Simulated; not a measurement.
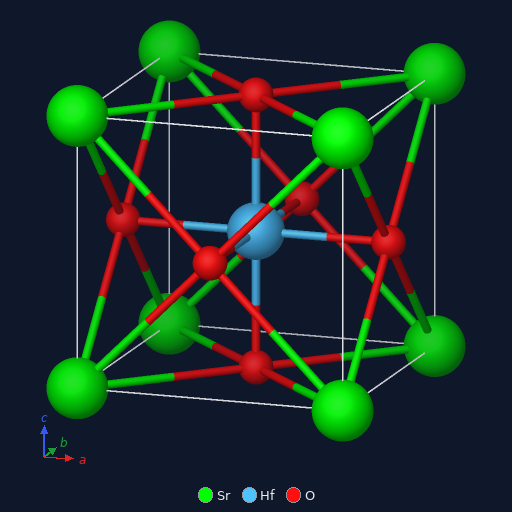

System: SrHfO₃, space group Pm-3m (No. 221) (cell built by us, not taken from a database). The picture shows the cell.

Starting cell:
```
CELL_PARAMETERS angstrom
4.28278 0.00000 0.00000
0.00000 4.28278 0.00000
0.00000 0.00000 4.28278
ATOMIC_POSITIONS crystal
Sr 0.00000 0.00000 0.00000
Hf 0.50000 0.50000 0.50000
O 0.50000 0.50000 0.00000
O 0.50000 0.00000 0.50000
O 0.00000 0.50000 0.50000
```

How it was computed, with an electronic-structure code: Born effective charges by linear response at the zone centre, in units of the proton charge, Cartesian axes of the given cell; DFT, r2SCAN, plane waves, PAW. Level: r2SCAN, no spin polarisation.

periodic directions 3; potentials PAW; wave cutoff 500 eV; k mesh 6×6×6.

Predict the mean Born effective charge of each atom. The cases: Sr; Hf; O 1; O 2; O 3.

The largest in size is that of Hf, 5.67 e, and the charges add up to 0.00 e. O 1, O 2 and O 3 are equally anisotropic; for O 1: its diagonal components run from −4.58 to −1.81 e. The Born charge xx, in e, is 2.533 for Sr, 5.666 for Hf, −1.810 for O 1, −1.810 for O 2 and −4.579 for O 3. The Born charge zz, in e, is 2.533 for Sr, 5.666 for Hf, −4.579 for O 1, −1.810 for O 2 and −1.810 for O 3.

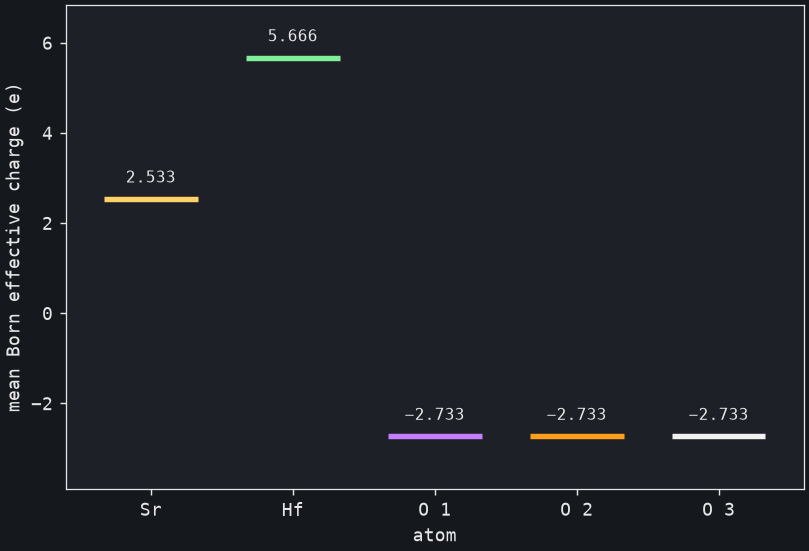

Note: empty bands loosely converged; reference bands not vouched for.

The run behind this (5 atoms in its input) took 71 s (wall time) on one NVIDIA H100 GPU, with 2 threads of AMD EPYC 7R13 (Zen 3). The host was shared, and the program was a development build.
